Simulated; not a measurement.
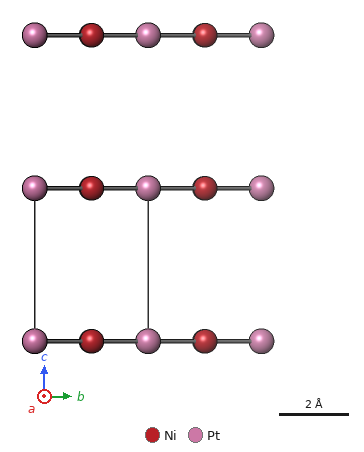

This is the input geometry for a relaxation of a crystal of Ni3Pt (a generated structure, set up in P-62m) (coarse preliminary run). The picture is a ball-and-stick view of the cell of the calculation, repeated 1 × 2 × 2 with one cell outlined, seen along the a axis.

Theory: DFT PBE, scalar-relativistic, plane waves, PAW.

Input
```yaml
crystal:
  lattice:
    - [3.82639748, 0.0, 0.0]
    - [-1.91319874, 3.31375742, 0.0]
    - [0.0, 0.0, 4.47338996]
  atoms:
    - { symbol: Ni, position: [0.50429268, 0.0, 0.0], spin: 2.0 }
    - { symbol: Ni, position: [0.0, 0.50429268, 0.0], spin: 2.0 }
    - { symbol: Ni, position: [0.49570732, 0.49570732, 0.0], spin: 2.0 }
    - { symbol: Pt, position: [0.0, 0.0, 0.0] }
basis:
  ecutwfc: 420
kpoints:
  mp_grid: { grid: [6, 6, 4] }
hamiltonian:
  xc: pbe
scf:
  occupations: { method: gaussian, width: 0.1 }
  lower_state_search: "off"
output:
  forces: true
  stress: true
  eigenvalues: true
  populations: true
magnetization:
  spin_polarized: true
relax:
  adjacent_minimum: "off"
  f_tol: 0.04
  max_steps: 70
  cell: { stress_tol: 0.4 }
```

Run as
```bash
dft run input.yaml --threads 4 --pin off --max-ram 8192MiB --backend cpu --events-out ev --progress --plain --runs-dir out
```

### Where does the relaxation end?

The energy falls by 6236 meV per atom in 16 accepted moves (19 points after the start). Largest force component: 1.7 eV/Å at the start, under 0.0001 eV/Å at the end. The pressure goes from 232.55 to 0.04 GPa. The line search rejected the trial step at point 12 of the run, counted from 0. The SCF was repeated twice at an unchanged geometry on a basis and grid sized afresh for the cell, which shifted the energy by 213 meV per atom at most. The largest moves relative to the cell, 0.021 Å, are those of Ni1, Ni2 and Ni3. Ni2 goes along −b. Pt stays in place. The volume changes by −6.2 %, with a = b 3.826 → 4.971 Å (+29.9 %), c 4.473 → 2.486 Å (−44.4 %). Near-neighbour distances that change, for instance: Ni1–Ni1 4.473 → 2.486 Å, Pt4–Pt4 4.473 → 2.486 Å, Ni1–Pt4 1.897 → 2.485 Å, Ni1–Ni2 1.913 → 2.485 Å. The space group (tolerance 0.01 Å) goes from P-62m (No. 189) to P6/mmm (No. 191). The program noted that the starting moments weren't kept. The run may lie on a higher electronic state than the lowest, so the end point isn't shown to be the ground-state structure. The run took 2.7 min on 4 threads of Arm Neoverse V1 (shared host), peak memory 0.48 GiB.

Final geometry:

```xyz
4
Lattice="4.9706 0.0000 0.0000 -2.4853 4.3046 0.0000 0.0000 0.0000 2.4859" Properties=species:S:1:pos:R:3 pbc="T T T"
Ni    2.4853    0.0000    0.0000
Ni   -1.2426    2.1523    0.0000
Ni    1.2426    2.1523    0.0000
Pt    0.0000    0.0000    0.0000
```

The end point in the same view:

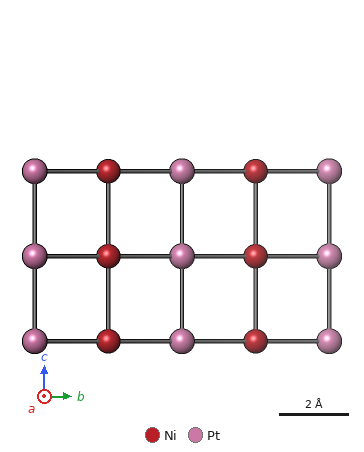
